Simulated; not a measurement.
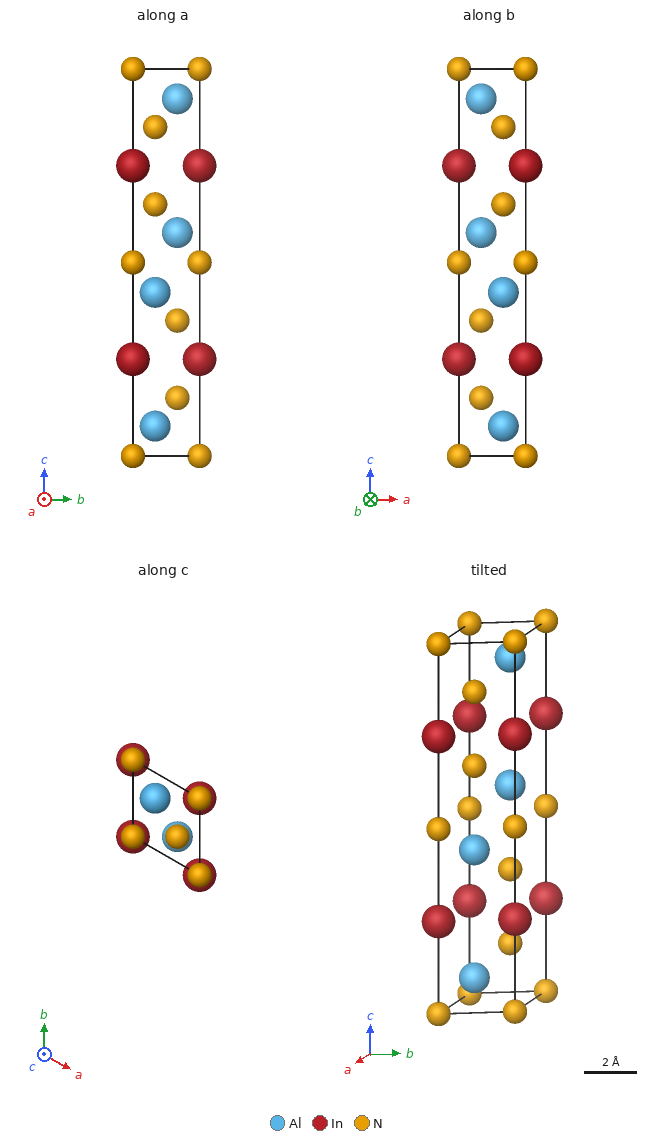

View along the a axis, along the b axis, along the c axis and slightly off an axis, drawn as a spheres-only model. One conventional unit cell is framed, with atoms on its boundary repeated.

Lattice parameters: a = 3.015 Å, b = 3.015 Å, c = 15.177 Å, α = 90.00°, β = 90.00°, γ = 120.00°. Put a along x and b in the xy plane.

### Convert the drawing into a POSCAR file, with free fractional coordinates to two decimals.

```
Al In N
1.0
     3.015    0.000    0.000
    -1.508    2.611    0.000
     0.000    0.000   15.177
Al In N
4 2 6
Direct
  0.3333 0.6667 0.92
  0.6667 0.3333 0.42
  0.6667 0.3333 0.08
  0.3333 0.6667 0.58
  0.00 0.00 0.25
  0.00 0.00 0.75
  0.00 0.00 0.50
  0.00 0.00 0.00
  0.3333 0.6667 0.35
  0.6667 0.3333 0.85
  0.6667 0.3333 0.65
  0.3333 0.6667 0.15
```

The structure was taken from a textbook structure type filled with these elements (whether it is the usual form wasn't checked). Cell shown after relaxation with DFT PBE, scalar-relativistic, plane waves, PAW.

Time and hardware: the PBE cell relaxation behind this (12 atoms in its input) needed 76 s (wall time) on one thread of Intel Xeon Platinum 8488C (Sapphire Rapids), with a peak memory of 0.54 GiB. The host was shared with other jobs. The program was a development build.
